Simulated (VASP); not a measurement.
# I-terminated Si(111): relaxation, ionisation energy and affinity, part 2 of 3

Aim: ionisation energy and electron affinity of I-terminated Si(111), from a slab and a bulk run lined up through core potentials.

VASP 6.6.1, plane waves and PAW; the level of theory is named at each step.

So far. Step 2 (Relaxing the bulk crystal): The run ended after 2 ionic steps, 0.000 eV below its first step, once forces and stress met EDIFFG = -0.02.

**4. Relaxing the slab**

This step: PBEsol; plane waves and PAW (Si, H, I) (VASP 6.6.1).

System of this step: I-terminated Si(111). The cell holds 12 atoms: 10 Si, 1 H and 1 I. Its edges and angles: a = 3.846 Å, b = 3.846 Å, c = 33.245 Å, α = 90.0°, β = 90.0°, γ = 60.0°. It derives from Si. 10 layers of Si at this functional's lattice, I on top and H below. Vacuum lies along c.

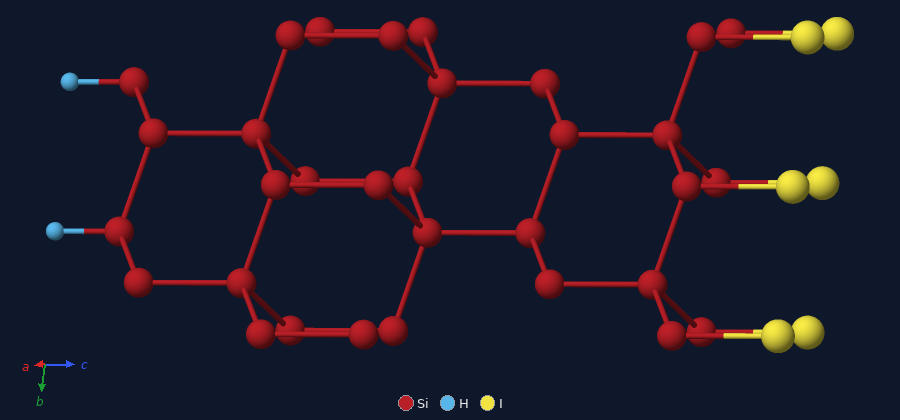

The cell of this step (silicon red, hydrogen blue, iodine yellow). 1×2×1 cells are drawn. Some periodic images of atoms are drawn too.

All atoms relax at the fixed cell.

Contents of INCAR:

```
SYSTEM = Si10HI
PREC = Normal
ENCUT = 320
EDIFF = 1E-05
NELM = 120
ISMEAR = 0
SIGMA = 0.03
LREAL = .FALSE.
ALGO = Fast
GGA = PS
NBANDS = 36
LORBIT = 11
LWAVE = .FALSE.
LCHARG = .FALSE.
KPAR = 4
LASPH = .TRUE.
IBRION = 2
NSW = 60
ISIF = 2
EDIFFG = -0.03
POTIM = 0.4
MAXMIX = 40
IDIPOL = 3
LDIPOL = .TRUE.
DIPOL = 0.5 0.5 0.488
```

Contents of POSCAR:

```
Si10HI
1.0
    3.8457604225      0.0000000000      0.0000000000
    1.9228802113      3.3305262228      0.0000000000
    0.0000000000      0.0000000000     33.2452135033
Si H I
10 1 1
Direct
    0.3333333300      0.3333333300      0.2848530400
    0.6666666700      0.6666666700      0.3084658400
    0.6666666700      0.6666666700      0.3793042300
    0.0000000000      0.0000000000      0.4029170300
    0.0000000000      0.0000000000      0.4737554300
    0.3333333300      0.3333333300      0.4973682300
    0.3333333300      0.3333333300      0.5682066300
    0.6666666700      0.6666666700      0.5918194300
    0.6666666700      0.6666666700      0.6626578300
    0.0000000000      0.0000000000      0.6862706300
    0.3333333300      0.3333333300      0.2406361400
    0.0000000000      0.0000000000      0.7593638600
```

Contents of KPOINTS:

```
Automatic mesh
0
Gamma
9 9 1
0 0 0
```

The projector-augmented-wave data sets are Si, H and I (PBE family, release 64).

Run with:

```console
mpirun -np 4 vasp_std
```

Log:

```text
[banner, memory and clock lines left out]
running    4 mpi-ranks, on    1 nodes
 distrk:  each k-point on    1 cores,    4 groups
 distr:  one band on    1 cores,    1 groups

 POSCAR found type information on POSCAR SiH I
 POSCAR found :  3 types and      12 ions
 [... a notice as in an earlier step ...]

 LDA part: xc-table for (Slater+PW92), standard interpolation
 POSCAR, INCAR and KPOINTS ok, starting setup
 FFT: planning ... GRIDC
 FFT: planning ... GRID_SOFT
 FFT: planning ... GRID
 WAVECAR not read
 entering main loop
       N       E                     dE             d eps       ncg     rms          rms(c)
DAV:   1     0.158061341033E+03    0.15806E+03   -0.12923E+04   864   0.701E+02
DAV:   2    -0.480491066670E+02   -0.20611E+03   -0.19712E+03  1192   0.153E+02
DAV:   3    -0.634064974754E+02   -0.15357E+02   -0.15032E+02  1064   0.419E+01
DAV:   4    -0.639657772874E+02   -0.55928E+00   -0.55611E+00  1312   0.912E+00
DAV:   5    -0.639798930416E+02   -0.14116E-01   -0.14109E-01  1152   0.149E+00    0.131E+01
RMM:   6    -0.629367765470E+02    0.10431E+01   -0.57146E-01   865   0.226E+00    0.768E+00
RMM:   7    -0.624756587887E+02    0.46112E+00   -0.11536E+00   876   0.343E+00    0.595E-01
RMM:   8    -0.624760302129E+02   -0.37142E-03   -0.11204E-01   907   0.129E+00    0.420E-01
RMM:   9    -0.624749736121E+02    0.10566E-02   -0.24004E-02  1000   0.581E-01    0.318E-01
RMM:  10    -0.624753223683E+02   -0.34876E-03   -0.48140E-03   885   0.269E-01    0.116E-01
RMM:  11    -0.624750055395E+02    0.31683E-03   -0.27873E-03   918   0.178E-01    0.496E-02
RMM:  12    -0.624753482340E+02   -0.34269E-03   -0.89636E-04   973   0.989E-02    0.583E-02
RMM:  13    -0.624756797617E+02   -0.33153E-03   -0.54119E-04   865   0.712E-02    0.277E-02
RMM:  14    -0.624758392560E+02   -0.15949E-03   -0.13183E-04   826   0.373E-02    0.148E-02
RMM:  15    -0.624762976123E+02   -0.45836E-03   -0.85350E-05   732   0.299E-02    0.720E-03
RMM:  16    -0.624764191241E+02   -0.12151E-03   -0.26563E-05   658   0.168E-02    0.647E-03
RMM:  17    -0.624764906462E+02   -0.71522E-04   -0.14467E-05   614   0.122E-02    0.466E-03
RMM:  18    -0.624765033376E+02   -0.12691E-04   -0.28798E-06   536   0.664E-03    0.298E-03
RMM:  19    -0.624765251344E+02   -0.21797E-04   -0.13635E-06   475   0.477E-03    0.105E-03
RMM:  20    -0.624765367419E+02   -0.11607E-04   -0.69707E-07   402   0.375E-03    0.625E-04
RMM:  21    -0.624765528707E+02   -0.16129E-04   -0.15070E-06   444   0.400E-03    0.972E-04
RMM:  22    -0.624765541213E+02   -0.12506E-05   -0.59565E-08   297   0.268E-03
   1 F= -.62476554E+02 E0= -.62476554E+02  d E =-.624766E+02
 curvature:   0.00 expect dE= 0.000E+00 dE for cont linesearch  0.000E+00
 trial: gam= 0.00000 g(F)=  0.521E-01 g(S)=  0.000E+00 ort = 0.000E+00 (trialstep = 0.100E+01)
 search vector abs. value=  0.521E-01
 bond charge predicted
       N       E                     dE             d eps       ncg     rms          rms(c)
DAV:   1    -0.624882059015E+02   -0.11653E-01   -0.68480E-01   980   0.334E+00    0.553E-01
RMM:   2    -0.624901081083E+02   -0.19022E-02   -0.43731E-02   874   0.936E-01    0.287E-01
RMM:   3    -0.624918495168E+02   -0.17414E-02   -0.93960E-03   894   0.429E-01    0.994E-02
RMM:   4    -0.624912674886E+02    0.58203E-03   -0.22900E-03   921   0.215E-01    0.653E-02
RMM:   5    -0.624913275334E+02   -0.60045E-04   -0.54907E-04   926   0.102E-01    0.298E-02
RMM:   6    -0.624913223459E+02    0.51875E-05   -0.10743E-04   844   0.450E-02    0.107E-02
RMM:   7    -0.624913224459E+02   -0.99978E-07   -0.33043E-05   674   0.229E-02
   2 F= -.62491322E+02 E0= -.62491322E+02  d E =-.147683E-01
[...]
3 F= -.62494337E+02 E0= -.62494337E+02  d E =-.177824E-01
[...]
4 F= -.62494330E+02 E0= -.62494330E+02  d E =-.177760E-01
 curvature:  -0.39 expect dE=-0.294E-03 dE for cont linesearch -0.647E-05
 ZBRENT: accuracy reached
 trial: gam= 0.03227 g(F)=  0.752E-03 g(S)=  0.000E+00 ort =-0.929E-03 (trialstep = 0.943E+00)
 search vector abs. value=  0.747E-03
 bond charge predicted
       N       E                     dE             d eps       ncg     rms          rms(c)
DAV:   1    -0.624946913628E+02   -0.36065E-03   -0.75825E-03   928   0.322E-01    0.114E-01
RMM:   2    -0.624946788015E+02    0.12561E-04   -0.56061E-04   874   0.918E-02    0.557E-02
RMM:   3    -0.624946525366E+02    0.26265E-04   -0.10242E-04   863   0.443E-02    0.367E-02
RMM:   4    -0.624946901916E+02   -0.37655E-04   -0.62399E-05   793   0.292E-02    0.173E-02
RMM:   5    -0.624946934123E+02   -0.32207E-05   -0.24597E-05   641   0.176E-02
   5 F= -.62494693E+02 E0= -.62494693E+02  d E =-.363260E-03
 trial-energy change:   -0.000363  1 .order   -0.000370   -0.000681   -0.000059
 step:   1.0317(harm=  1.0317)  dis= 0.00231  next Energy=   -62.494703 (dE=-0.373E-03)
 reached required accuracy - stopping structural energy minimisation
```

The job ended after 88 s (4 MPI ranks of AMD EPYC 7R43, shared host; peak memory 0.97 GiB; 5.6 min of CPU time).

From OUTCAR (step 4):

```text
  LATTYP: Found a hexagonal cell.
 ALAT       =     3.8457604226
 C/A-ratio  =     8.6446397722

 Subroutine GETGRP returns: Found  6 space group operations
 (whereof  6 operations were pure point group operations)

The static configuration has the point symmetry C_3v.

 Found     12 irreducible k-points:

   k-points           NKPTS =     12   k-points in BZ     NKDIM =     12   number of bands    NBANDS=     36

   dimension x,y,z NGX =    18 NGY =   18 NGZ =  150
   dimension x,y,z NGXF=    36 NGYF=   36 NGZF=  300

   ENCUT  =  320.0 eV  23.52 Ry    4.85 a.u.   5.61  5.61 48.49*2*pi/ulx,y,z

   NELECT =      48.0000    total number of electrons

 dipolmoment           0.000000      0.000000      0.022508 electrons x Angstroem

 E-fermi :   1.5436

 k-point     1 :       0.0000    0.0000    0.0000
  band No.  band energies     occupation
    ...
     20       0.5113      2.00000
     21       0.8447      2.00000
     22       0.8447      2.00000
     23       1.4128      2.00000
     24       1.4128      2.00000
     25       2.5023      0.00000
     26       2.6554      0.00000
     27       2.8876      0.00000
     28       3.2009      0.00000
     29       3.3932      0.00000
    ...

 k-point     2 :       0.1111   -0.0000    0.0000
  band No.  band energies     occupation
    ...
     20       0.1478      2.00000
     21       0.3096      2.00000
     22       0.6741      2.00000
     23       0.8178      2.00000
     24       1.2939      2.00000
     25       3.0264      0.00000
     26       3.1640      0.00000
     27       3.2194      0.00000
     28       3.4294      0.00000
     29       3.6510      0.00000
    ...

  Total        1.1227540      1.1227540     -0.6500899      0.0000000      0.0000000     -0.0000000
  in kB        4.2244580      4.2244580     -2.4460188      0.0000000      0.0000000     -0.0000000
  external PRESSURE =       2.0009658 kB  Pullay stress =       0.0000000 kB

  energy-cutoff  :      320.00
  volume of cell :      425.82
      direct lattice vectors                 reciprocal lattice vectors
     3.845760423  0.000000000  0.000000000     0.260026598 -0.150126426  0.000000000
     1.922880211  3.330526223  0.000000000     0.000000000  0.300252853  0.000000000
     0.000000000  0.000000000 33.245213503     0.000000000  0.000000000  0.030079518

 POSITION                                       TOTAL-FORCE (eV/Angst)
 -----------------------------------------------------------------------------------
      1.92288      1.11018      9.49306        -0.000000     -0.000000     -0.009279
      3.84576      2.22035     10.25378        -0.000000      0.000000      0.018372
      3.84576      2.22035     12.60754         0.000000      0.000000     -0.000185
      0.00000      0.00000     13.39497         0.000000      0.000000     -0.009372
      0.00000      0.00000     15.74988         0.000000      0.000000     -0.003525
      1.92288      1.11018     16.53495         0.000000     -0.000000     -0.002679
      1.92288      1.11018     18.88995        -0.000000      0.000000      0.001846
      3.84576      2.22035     19.67594         0.000000      0.000000      0.014589
      3.84576      2.22035     22.03485         0.000000      0.000000     -0.001076
      0.00000      0.00000     22.80244         0.000000      0.000000     -0.006660
      1.92288      1.11018      7.98206         0.000000      0.000000      0.020541
      0.00000      0.00000     25.25186         0.000000      0.000000     -0.022572
 -----------------------------------------------------------------------------------
    total drift:                                0.000005      0.000003      0.002627

  FREE ENERGIE OF THE ION-ELECTRON SYSTEM (eV)
  ---------------------------------------------------
  free  energy   TOTEN  =       -62.4946934123 eV

  energy  without entropy=      -62.4946934123  energy(sigma->0) =      -62.49469341

 vacuum level on the upper side and lower side of the slab         5.630         5.277

 total charge
# of ion       s       p       d       tot
------------------------------------------
    1        0.744   0.967   0.000   1.711
    2        0.748   0.955   0.000   1.703
    3        0.751   0.939   0.000   1.690
    4        0.752   0.938   0.000   1.690
    5        0.752   0.938   0.000   1.690
    6        0.752   0.938   0.000   1.690
    7        0.753   0.937   0.000   1.690
    8        0.752   0.936   0.000   1.688
    9        0.755   0.948   0.000   1.703
   10        0.753   0.892   0.000   1.644
   11        0.547   0.012   0.000   0.559
   12        1.516   2.776   0.027   4.318
--------------------------------------------------
tot          9.576  12.174   0.027  21.777

[... 1 part as in an earlier step ...]

[... 7 further parts left out ...]
```

CONTCAR:

```
Si10HI
   1.00000000000000
     3.8457604225000002    0.0000000000000000    0.0000000000000000
     1.9228802113000001    3.3305262228000001    0.0000000000000000
     0.0000000000000000    0.0000000000000000   33.2452135033000005
  Si              H               I
    10     1     1
Direct
     0.3333333300000021    0.3333333300000021    0.2855465439217584
     0.6666666699999979    0.6666666699999979    0.3084288945407490
     0.6666666699999979    0.6666666699999979    0.3792288494782264
     0.0000000000000000    0.0000000000000000    0.4029142226789633
     0.0000000000000000    0.0000000000000000    0.4737489373450866
     0.3333333300000021    0.3333333300000021    0.4973634183128124
     0.3333333300000021    0.3333333300000021    0.5682005543392145
     0.6666666699999979    0.6666666699999979    0.5918427029581068
     0.6666666699999979    0.6666666699999979    0.6627975706425629
     0.0000000000000000    0.0000000000000000    0.6858862641582816
     0.3333333300000021    0.3333333300000021    0.2400965292435754
     0.0000000000000000    0.0000000000000000    0.7595638323806606
```

The run keeps the 6 symmetry operations of its start, so it cannot find a distortion of lower symmetry.

Relaxation path:

| step | energy less that of the first step (eV) | largest force (eV/Å) |
| --- | --- | --- |
| 1 | 0.0000 | 0.8536 |
| 2 | -0.0148 | 0.3594 |
| 3 | -0.0178 | 0.1009 |
| 4 | -0.0178 | 0.0950 |
| 5 | -0.0181 | 0.0226 |

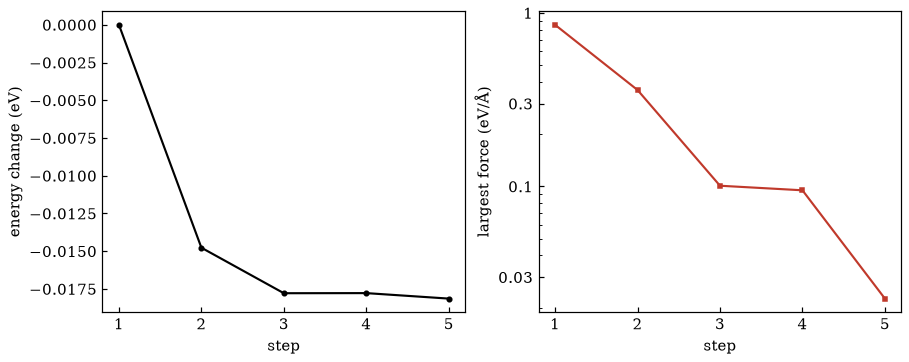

Energy and largest force along the relaxation.

The atoms that moved most (Å):

| atom | dx | dy | dz | length |
| --- | --- | --- | --- | --- |
| Si1 | 0.000 | 0.000 | 0.023 | 0.023 |
| H11 | 0.000 | 0.000 | -0.018 | 0.018 |
| Si10 | 0.000 | 0.000 | -0.013 | 0.013 |
| I12 | 0.000 | 0.000 | 0.007 | 0.007 |

The relaxed structure:

```cif
data_structure
_symmetry_space_group_name_H-M 'P 1'
_symmetry_Int_Tables_number 1
_cell_length_a 3.8458
_cell_length_b 3.8458
_cell_length_c 33.2452
_cell_angle_alpha 90.000
_cell_angle_beta 90.000
_cell_angle_gamma 60.000
_cell_volume 425.82
loop_
_atom_site_label
_atom_site_type_symbol
_atom_site_fract_x
_atom_site_fract_y
_atom_site_fract_z
_atom_site_occupancy
Si1 Si 0.33333 0.33333 0.28555 1
Si2 Si 0.66667 0.66667 0.30843 1
Si3 Si 0.66667 0.66667 0.37923 1
Si4 Si 0.00000 0.00000 0.40291 1
Si5 Si 0.00000 0.00000 0.47375 1
Si6 Si 0.33333 0.33333 0.49736 1
Si7 Si 0.33333 0.33333 0.56820 1
Si8 Si 0.66667 0.66667 0.59184 1
Si9 Si 0.66667 0.66667 0.66280 1
Si10 Si 0.00000 0.00000 0.68589 1
H11 H 0.33333 0.33333 0.24010 1
I12 I 0.00000 0.00000 0.75956 1
```

This step gave:

| Item | Value |
| --- | --- |
| electronic cycles | 41 |
| electrons | 48 |
| free energy (TOTEN) | -62.4947 eV |
| Fermi energy | 1.544 eV |
| dipole moment | 0, 0, 0.02251 e·Å |
| gap on the k-mesh | 0.264 eV |
| least direct gap on the k-mesh | 1.089 eV |

The run ended after 5 ionic steps, 0.018 eV below its first step, once the forces on the free atoms met EDIFFG = -0.03.

VASP counts the dipole in electrons times Å, so a positive number points the physical dipole along −c.

[end of part 2 of 3]

[Lines on the potential files, build, host, timing and source positions are cut from VASP's logs without a mark.]

[Logs are printed without paths, hosts, clocks, repeated set-up lines and the standing remarks that a program may print on its own settings, such as how far it seeks lower states.]

[Hosts, paths, dates, database ids (printed as entryN), source tags and the programs' standing remarks are cut or masked in the printed files.]

[Runs that stopped without an error message from VASP are left out.]

[In band tables of VASP the shares of atoms and orbitals are scaled to a sum of 1 inside the atoms' spheres.]
